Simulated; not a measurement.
# Run report: NiGe, single-point calculation

NiGe (4 atoms in the cell), computed with DFT PBEsol, scalar-relativistic, plane waves, PAW, spin-polarised.

The structure was built on a prototype by a generator; it need not be a known phase. It belongs to a series of runs on one base structure; here: antiferromagnetic, doubled cell, propagation vector (0, 0, 1/2). Figures and captions count atoms from 1; the log counts them from 0 in places.

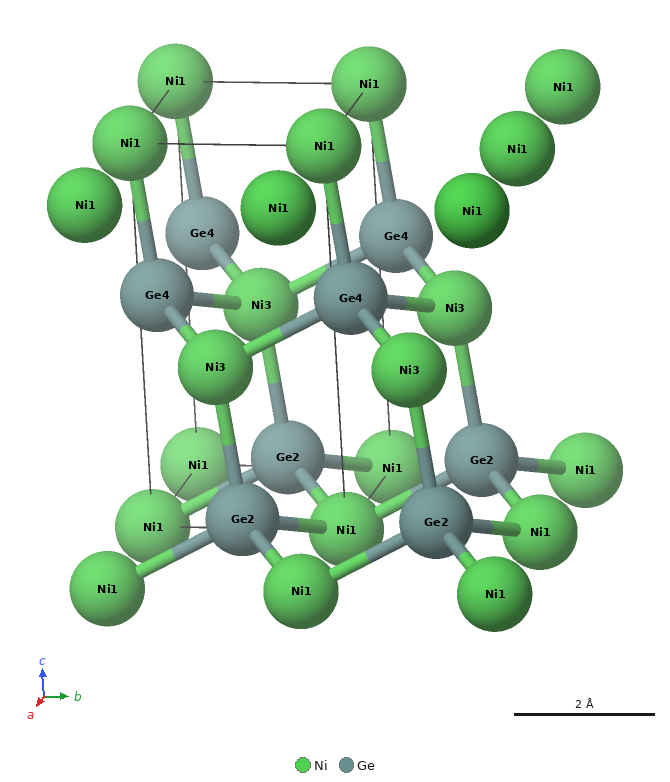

The structure (ball-and-stick view of the reduced cell, repeated 2 × 2 × 1, seen slightly off an axis; atoms are numbered from 1 in the order of the input). An atom can appear more than once, as a periodic image. Near neighbours in the periodic cell (some may lie outside the picture): Ni has 4 Ge at 2.27 Å; Ge has 4 Ni at 2.27 Å.

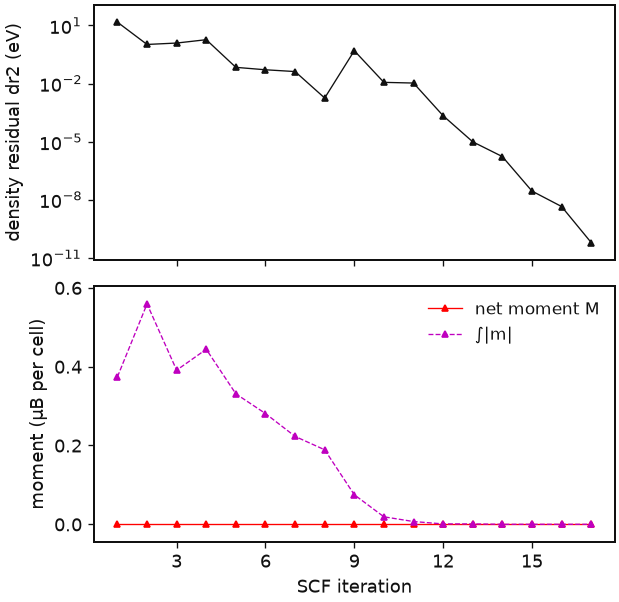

Convergence of the self-consistent field: density residual dr2 and magnetic moment against the SCF iteration. The residual comes down, with one marked jump up, by a factor of about 300, at step 9. The net moment stays at 0.0 μB per cell, and ∫|m| falls to zero.

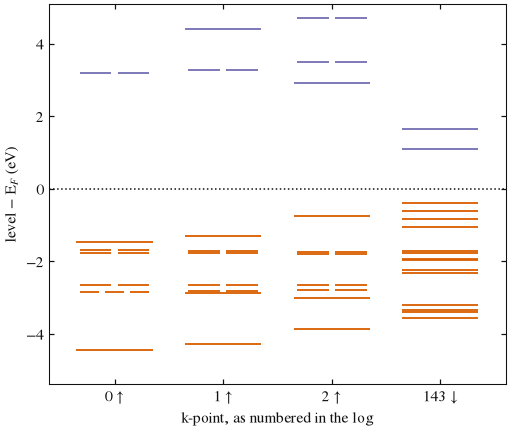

Kohn–Sham levels near the Fermi level (dotted) at the few k-points that the log prints; levels within 0.02 eV of each other stand side by side. The system is metallic on the full mesh.

The input that produced these results follows, with the program's output.

Input file
```yaml
crystal:
  lattice:
    - [0.0, 2.6210653999, 2.6210653999]
    - [2.6210653999, 0.0, 2.6210653999]
    - [5.2421307999, 5.2421307999, 0.0]
  atoms:
    - { symbol: Ni, position: [1.0, 0.0, 0.0], spin: 1.0 }
    - { symbol: Ge, position: [0.25, 0.25, 0.125] }
    - { symbol: Ni, position: [1.0, 0.0, 0.5], spin: -1.0 }
    - { symbol: Ge, position: [0.25, 0.25, 0.625] }
basis:
  ecutwfc: 420
kpoints:
  mp_grid: { grid: [14, 14, 7] }
hamiltonian:
  xc: pbesol
scf:
  occupations: { method: gaussian, width: 0.1 }
  lower_state_search: "off"
output:
  forces: true
  stress: true
  eigenvalues: true
  populations: true
magnetization:
  spin_polarized: true
```

Command:
```bash
dft run input.yaml --threads 1 --pin off --max-ram 2560MiB --backend cpu --events-out ev --progress --plain --runs-dir out
```

The program's output
```
Engine: dft, x86_64-unknown-linux-gnu
Pseudopotentials: kind: paw
Pseudopotential: Ni, paw, valence charge 18, recommended cutoff 420 eV (normal), Ni.paw
Pseudopotential: Ge, paw, valence charge 14, recommended cutoff 420 eV (normal), Ge.paw
Functional definition: PBEsol
  exchange = pbesol_x
  correlation = pbesol_c
Crystal: 4 atoms, lattice volume = 72.027 Å³
Basis set: ecut = 420 eV, 1425 PW (Γ), exchange–correlation on 50×50×100 points (8 copies of the dense FFT grid, shifted against one another)
Bands: 40, of which v1, the nominal top of the filled ones, is band 32 counted from 1 (31 counted from 0)
Symmetry: 6 space group operations
Space group: R3m (ITA 160), of the structure as read, at distance tolerance 4.2e-5 Å
Magnetic group: BNS 160.68 (UNI 1298), of the structure as read, at distance tolerance 4.2e-5 Å
k-points: 144 of 1372 (time reversal used)
Non-local potential: Ni, projectors of the file, l = 0: 3, l = 1: 2, l = 2: 3, l = 3: 1
Non-local potential: Ge, projectors of the file, l = 0: 2, l = 1: 2, l = 2: 3, l = 3: 1
PAW form: soft (Blöchl's): semilocal exchange-correlation on the pseudo side does not see the compensation charge
PAW frozen core: Ni, regenerated for the run's functional, and the local potential with it (the file was generated under x = pbe(κ = 0.804, μ = 0.2195149727645171), c = pbe(β = 0.06672455060314922))
PAW frozen core: Ge, regenerated for the run's functional, and the local potential with it (the file was generated under x = pbe(κ = 0.804, μ = 0.2195149727645171), c = pbe(β = 0.06672455060314922))
PAW one-centre angular grid: Ni, 590 points (default); XC on 64 Gauss nodes
PAW one-centre angular grid: Ge, 590 points (default); XC on 64 Gauss nodes
Initial density: superposition of atomic densities (chi_scale 0.1, normalization cell)
Starting moments: Σ|m| = 2 μB on 2 of 4 sites
Starting magnetic order: antiferromagnet; a translation exchanges its spin sublattices: spin-degenerate at every k-point
Initial wavefunctions: pseudopotential atomic-orbital guess
Functional: x = pbesol(κ = 0.804, μ = 0.12345679012345678), c = pbesol(β = 0.046)
SCF iter   1: F=—  HF=-20117.332215 eV  |F-HF|=—  |Δ(HF+E_count)|=         —  Δρ=9.79e-2 (↑9.79e-2 ↓9.79e-2)  dr2=1.47e1  dr2_m=2.49e0  M=0.000 μB ∫|m|=0.374 μB  β_m=0.30  ethr=3.10e-3  ⟨swp⟩=5.6  Hψ=20526  notcnv=0  defer=10
preconditioner: auto → Kerker (q_TF=auto, 2.675 Å⁻¹)  [metal: Δε(μ)=0.039 eV  Ē_g=16.751 eV  σ=0.100 eV  W_gap=0.22  n_scr=28 (ndim 8)  ℏωp=30.3 eV  f_vac=0.000  D(μ)=1.86/eV (n_scr^D=16)]
spin=Collinear: Kerker preconditioning applied to the charge; magnetization (m = ρ↑ − ρ↓) channel mixes plain (no charge-response kernel on spin).
SCF iter   2: F=—  HF=-20116.078767 eV  |F-HF|=—  |Δ(HF+E_count)|=    1.25e0  Δρ=4.67e-2 (↑4.67e-2 ↓4.67e-2)  dr2=1.04e0  dr2_m=8.70e-1  M=0.000 μB ∫|m|=0.559 μB  β_m=0.30  ethr=3.10e-3  ⟨swp⟩=3.0  Hψ=12660  notcnv=0  defer=427
SCF iter   3: F=—  HF=-20115.868923 eV  |F-HF|=—  |Δ(HF+E_count)|=   2.10e-1  Δρ=3.66e-2 (↑3.66e-2 ↓3.66e-2)  dr2=1.23e0  dr2_m=6.90e-1  M=0.000 μB ∫|m|=0.391 μB  β_m=0.30  ethr=1.63e-3  ⟨swp⟩=2.1  Hψ=9251  notcnv=0  defer=405
SCF iter   4: F=—  HF=-20115.732846 eV  |F-HF|=—  |Δ(HF+E_count)|=   1.36e-1  Δρ=3.55e-2 (↑3.55e-2 ↓3.55e-2)  dr2=1.83e0  dr2_m=2.84e-1  M=0.000 μB ∫|m|=0.444 μB  β_m=0.30  ethr=1.63e-3  ⟨swp⟩=3.0  Hψ=8741  notcnv=0  defer=405
SCF iter   5: F=—  HF=-20115.644517 eV  |F-HF|=—  |Δ(HF+E_count)|=   8.83e-2  Δρ=1.99e-2 (↑1.99e-2 ↓1.99e-2)  dr2=6.85e-2  dr2_m=2.42e-1  M=0.000 μB ∫|m|=0.331 μB  β_m=0.30  ethr=1.63e-3  ⟨swp⟩=2.0  Hψ=7646  notcnv=0  defer=397
SCF iter   6: F=—  HF=-20115.661746 eV  |F-HF|=—  |Δ(HF+E_count)|=   1.72e-2  Δρ=1.60e-2 (↑1.60e-2 ↓1.60e-2)  dr2=5.13e-2  dr2_m=1.58e-1  M=0.000 μB ∫|m|=0.281 μB  β_m=0.30  ethr=1.07e-4  ⟨swp⟩=2.4  Hψ=8961  notcnv=0  defer=397
SCF iter   7: F=—  HF=-20115.662227 eV  |F-HF|=—  |Δ(HF+E_count)|=   4.81e-4  Δρ=1.40e-2 (↑1.40e-2 ↓1.40e-2)  dr2=4.15e-2  dr2_m=1.15e-1  M=0.000 μB ∫|m|=0.223 μB  β_m=0.30  ethr=8.01e-5  ⟨swp⟩=2.0  Hψ=7831  notcnv=0  defer=397
Mixer restart at iter 7: flushing history
spin-set hold released at iteration 7 (site moments contracting): the magnetisation degrees of freedom join the quasi-Newton model from the next iteration; the mixer history was flushed
SCF iter   8: F=—  HF=-20115.674517 eV  |F-HF|=—  |Δ(HF+E_count)|=   1.23e-2  Δρ=1.07e-2 (↑1.07e-2 ↓1.07e-2)  dr2=1.79e-3  dr2_m=7.46e-2  M=0.000 μB ∫|m|=0.189 μB  β_m=0.65  ethr=6.48e-5  ⟨swp⟩=2.0  Hψ=7484  notcnv=0  defer=399
SCF iter   9: F=—  HF=-20115.745176 eV  |F-HF|=—  |Δ(HF+E_count)|=   7.07e-2  Δρ=1.66e-2 (↑1.66e-2 ↓1.66e-2)  dr2=4.94e-1  dr2_m=1.24e-2  M=0.000 μB ∫|m|=0.075 μB  β_m=0.65  ethr=2.79e-6  ⟨swp⟩=3.0  Hψ=12335  notcnv=0  defer=399
SCF iter  10: F=—  HF=-20115.690970 eV  |F-HF|=—  |Δ(HF+E_count)|=   5.42e-2  Δρ=2.65e-3 (↑2.65e-3 ↓2.65e-3)  dr2=1.15e-2  dr2_m=2.46e-4  M=0.000 μB ∫|m|=0.019 μB  β_m=0.82  ethr=2.79e-6  ⟨swp⟩=3.0  Hψ=13447  notcnv=0  defer=404
SCF iter  11: F=—  HF=-20115.692124 eV  |F-HF|=—  |Δ(HF+E_count)|=   1.15e-3  Δρ=2.34e-3 (↑2.34e-3 ↓2.34e-3)  dr2=1.06e-2  dr2_m=3.10e-5  M=0.000 μB ∫|m|=0.007 μB  β_m=0.91  ethr=2.79e-6  ⟨swp⟩=2.0  Hψ=8748  notcnv=0  defer=404
SCF iter  12: F=—  HF=-20115.691160 eV  |F-HF|=—  |Δ(HF+E_count)|=   9.64e-4  Δρ=3.57e-4 (↑3.57e-4 ↓3.57e-4)  dr2=2.18e-4  dr2_m=2.71e-7  M=0.000 μB ∫|m|=0.001 μB  β_m=0.72  ethr=2.79e-6  ⟨swp⟩=2.0  Hψ=8801  notcnv=0  defer=404
SCF iter  13: F=—  HF=-20115.691072 eV  |F-HF|=—  |Δ(HF+E_count)|=   8.82e-5  Δρ=7.34e-5 (↑7.34e-5 ↓7.34e-5)  dr2=9.83e-6  dr2_m=1.33e-7  M=0.000 μB ∫|m|=0.001 μB  β_m=0.86  ethr=3.40e-7  ⟨swp⟩=2.0  Hψ=8801  notcnv=0  defer=404
SCF iter  14: F=—  HF=-20115.691077 eV  |F-HF|=—  |Δ(HF+E_count)|=   5.72e-6  Δρ=2.78e-5 (↑2.78e-5 ↓2.78e-5)  dr2=1.70e-6  dr2_m=4.63e-8  M=0.000 μB ∫|m|=0.000 μB  β_m=0.93  ethr=1.54e-8  ⟨swp⟩=1.0  Hψ=5356  notcnv=0  defer=404
iter 15 did not close the SCF: its close was put off for a magnetic moment that had not settled (scf_convergence_deferred on its scf_iter line)
SCF iter  15: F=-20115.691077 eV  HF=-20115.691077 eV  |F-HF|=8.88e-10  |Δ(HF+E_count)|=   3.56e-8  Δρ=2.79e-6 (↑2.79e-6 ↓2.79e-6)  dr2=2.82e-8  dr2_m=8.95e-11  M=0.000 μB ∫|m|=0.000 μB  β_m=0.97  ethr=1.56e-10  ⟨swp⟩=9.0  Hψ=24263  notcnv=0
iter 16 did not close the SCF: its close was put off for a magnetic moment that had not settled (scf_convergence_deferred on its scf_iter line)
SCF iter  16: F=-20115.691077 eV  HF=-20115.691077 eV  |F-HF|=3.02e-9  |Δ(HF+E_count)|=   3.11e-9  Δρ=1.60e-6 (↑1.60e-6 ↓1.60e-6)  dr2=4.50e-9  dr2_m=5.03e-10  M=0.000 μB ∫|m|=0.000 μB  β_m=0.98  ethr=4.41e-11  ⟨swp⟩=2.0  Hψ=16230  notcnv=0
SCF iter  17: F=-20115.691077 eV  HF=-20115.691077 eV  |F-HF|=7.28e-12  |Δ(HF+E_count)|=  1.89e-10  Δρ=1.68e-7 (↑1.68e-7 ↓1.68e-7)  dr2=6.23e-11  dr2_m=5.78e-12  M=0.000 μB ∫|m|=0.000 μB  ethr=7.04e-12  ⟨swp⟩=1.4  Hψ=13384  notcnv=0
WARN: the starting moments were not kept: the SCF closed with an absolute magnetisation of 4.2e-6 μB, where they sum to 2 μB in size (2 sites). That is at most 0.1 of that sum. Measured as dr2_m measures the in/out step, that magnetisation stands 4.1e-12 eV from none, at or under the dr2_threshold of 1.0e-7 eV: it is no larger than a step whose dr2_m would equal this threshold. The system may hold no moment; this SCF shows only that its start led to no more than that. To try another start: raise the starting moments (crystal.atoms[].spin, magnetization.per_species, magnetization.initial_magnetization, or on a non-collinear deck that types none of these the spinor_matrix: blocks that start its atoms; where the total moment is fixed, keep their sum and leave initial_magnetization as it is; typed ones take the place of any that the run laid by itself, positive ones on a crystal's lanthanoids without a Hubbard term where scf.initial_density.shell_occupations: [] is typed) or, if the notice of its spin-set hold's release reads "site moments contracting" or "site moments show no strong build", lengthen the hold (scf.mixing.spin_hold: { on: { confirm: 4 } }). Each may lead to a state that holds a moment. A second SCF, from the converged charge density, with the starting moments and any scf.initial_density.shell_occupations laid on it anew, would have followed, and was not run: the deck does not ask for one (magnetization.retry_lost_moments is false, the default). To let it run, set magnetization.retry_lost_moments: true and run the deck again, where that key's refused combinations let it; where memory then withholds it, that run's warning says so.
SCF 1 converged in 17 iterations: F = -20115.691077 eV  dr2 = 6.23e-11
  greatest PAW one-centre occupation: 1.001 electrons in one spin orbital (limit 2), on the Ni atom at site 2 (counted from 0), in its partial waves of l = 1
SCF converged after 17 iterations
Magnetization: 0.0000 μB (32.0000 up, 32.0000 down)
Absolute magnetization: 0.0000 μB (∫|ρ↑−ρ↓|, with the PAW one-centre terms)
Spin contamination: 0.0000 ħ² per cell (⟨S²⟩ above its minimum at these occupations)
Per-site moments (μB) at R_I (Å): [(-6.621649312104676e-7, 0.9363375537856848), (2.562536844867877e-7, 0.9363375537856848), (6.621649312104676e-7, 0.9363375537856848), (-2.562536844867879e-7, 0.9363375537856848)]
Free energy (F): -20115.691077 eV
Harris-Foulkes:  -20115.691077 eV  (|F-HF|=7.28e-12)
Internal energy: -20115.680965 eV  (E = F + TS)
E sigma→0 (E₀):  -20115.686021 eV
Entropy (-TS):   -0.010112 eV (-2.528 meV/atom)
Fermi energy:    9.999483 eV
--- Per-component energies (eV) ---
  E_band       = -1104.317181
  E_kinetic    = 792.698430
  E_local      = -13812.831543  (includes V_loc(G=0)·N_el)
  E_nonlocal   = 2119.066266
  E_hartree    = 5913.080263
  E_xc         = -317.334290
  E_vxc        = -345.932601  (∫ρ·V_xc dr)
  E_paw        = -7153.380353  (= ΣΔE_a)
  E_vpaw       = -1683.479158  (= ΣTr[D̂ρ^β])
  E_aug_tail   = 0.001443  (compensation charges beyond the density's cutoff)
  E_ewald      = -7659.211631
  E_core_change = 2.230450  (= ΣΔE_core)
  E_smearing   = -0.010112  (= −TS)
  E_closure    = 0.000000  (closes the sum)
  Σ components = -20115.691077   (vs F -20115.691077, Δ=0.00e0)
--- Forces (eV/Å), atoms counted from 1 ---
  atom   1  Ni    -0.00000008    -0.00000008     0.00000008
  atom   2  Ge     0.00000002     0.00000002    -0.00000002
  atom   3  Ni    -0.00000008    -0.00000008     0.00000008
  atom   4  Ge     0.00000002     0.00000002    -0.00000002
  max |Σ_I F_I| component: 1.21e-7 eV/Å
--- Stress (GPa, compression-positive) ---
        0.000255       0.000000      -0.000000
        0.000000       0.000255      -0.000000
       -0.000000      -0.000000       0.000255
  P = ⅓ Tr σ = 0.0003 GPa (0.003 kbar)
--- Band table (eV; the first three rows and the last of 288) ---
  k-point 0 ↑: bands = ["-92.8801", "-92.8800", "-53.4465", "-53.4453", "-53.4453", "-53.4451", "-53.4451", "-53.4451", "-14.1840", "-14.1831", "-14.1831", "-14.1831", "-14.1780", "-14.1780", "-14.1526", "-14.1526", "-14.1499", "-14.1499", "-0.7566", "1.3851", "5.5494", "7.1660", "7.1660", "7.1660", "7.3543", "7.3543", "8.2322", "8.2322", "8.3118", "8.3118", "8.5400", "13.1881", "13.1881", "15.2968", "15.2968", "15.2968", "16.7143", "17.1001", "17.9742", "17.9742"]
  k-point 1 ↑: bands = ["-92.8801", "-92.8800", "-53.4464", "-53.4453", "-53.4453", "-53.4451", "-53.4451", "-53.4451", "-14.1840", "-14.1831", "-14.1828", "-14.1828", "-14.1782", "-14.1782", "-14.1525", "-14.1525", "-14.1501", "-14.1501", "-0.6853", "1.2072", "5.7304", "7.1246", "7.1807", "7.1807", "7.3522", "7.3522", "8.2268", "8.2268", "8.2956", "8.2956", "8.7103", "13.2640", "13.2640", "14.4002", "15.1107", "15.1107", "16.7428", "17.3247", "18.2006", "18.2006"]
  k-point 2 ↑: bands = ["-92.8801", "-92.8800", "-53.4462", "-53.4453", "-53.4452", "-53.4452", "-53.4451", "-53.4451", "-14.1838", "-14.1832", "-14.1820", "-14.1820", "-14.1788", "-14.1788", "-14.1522", "-14.1522", "-14.1506", "-14.1506", "-0.4749", "0.7861", "6.1243", "7.0021", "7.2198", "7.2198", "7.3417", "7.3417", "8.2155", "8.2155", "8.2583", "8.2583", "9.2509", "12.9112", "13.4821", "13.4821", "14.6964", "14.6964", "16.8251", "17.2660", "18.6742", "18.6742"]
  k-point 143 ↓: bands = ["-92.8799", "-92.8799", "-53.4462", "-53.4461", "-53.4459", "-53.4459", "-53.4455", "-53.4454", "-14.1829", "-14.1817", "-14.1810", "-14.1791", "-14.1735", "-14.1725", "-14.1534", "-14.1530", "-14.1482", "-14.1477", "1.9268", "1.9803", "6.4507", "6.5951", "6.6725", "6.8104", "7.6757", "7.7728", "8.0459", "8.0676", "8.2345", "8.2935", "8.9543", "9.1565", "9.3929", "9.6088", "11.0966", "11.6554", "16.6810", "17.6908", "19.2928", "20.5236"]
--- Löwdin populations: 4 sites ---
  site symbol       q [e]    m [muB]
     0     Ni     17.5876    -0.0000
     1     Ge     14.2572     0.0000
     2     Ni     17.5876     0.0000
     3     Ge     14.2572    -0.0000
  spilling = 0.004849 (of n_electrons = 64.000000)
```

File populations.tsv
```
# site	symbol	l	j	q_up	q_dn
# orbitals = lowdin
# n_electrons = 64.000000
# spilling = 0.004849
0	Ni	0_3S	-	0.993704	0.993704
0	Ni	0_4S	-	0.334626	0.334626
0	Ni	1_3P	-	2.993879	2.993879
0	Ni	2_3D	-	4.471582	4.471583
1	Ge	0_4S	-	0.818313	0.818313
1	Ge	1_4P	-	1.311265	1.311264
1	Ge	2_3D	-	4.999043	4.999043
2	Ni	0_3S	-	0.993704	0.993704
2	Ni	0_4S	-	0.334626	0.334626
2	Ni	1_3P	-	2.993879	2.993879
2	Ni	2_3D	-	4.471583	4.471582
3	Ge	0_4S	-	0.818313	0.818313
3	Ge	1_4P	-	1.311264	1.311265
3	Ge	2_3D	-	4.999043	4.999043
```

Key numbers

```csv
quantity,value
outcome,converged
space group (tolerance 0.01 Å),F-43m (216)
electrons treated,64
free energy,−20115.6911 eV
Fermi energy,9.999 eV
gap on the k-point mesh,none (metallic)
net moment of the cell,0.00 μB
integrated absolute moment,0.00 μB
pressure,0.00 GPa
largest force (length of the vector),under 0.001 eV/Å
hardware,"1 thread of Intel Xeon (Granite Rapids), 16 GiB of memory available, shared host"
wall time,42 s
peak memory,0.71 GiB
```

Warnings of the run: starting moments were lost or changed.
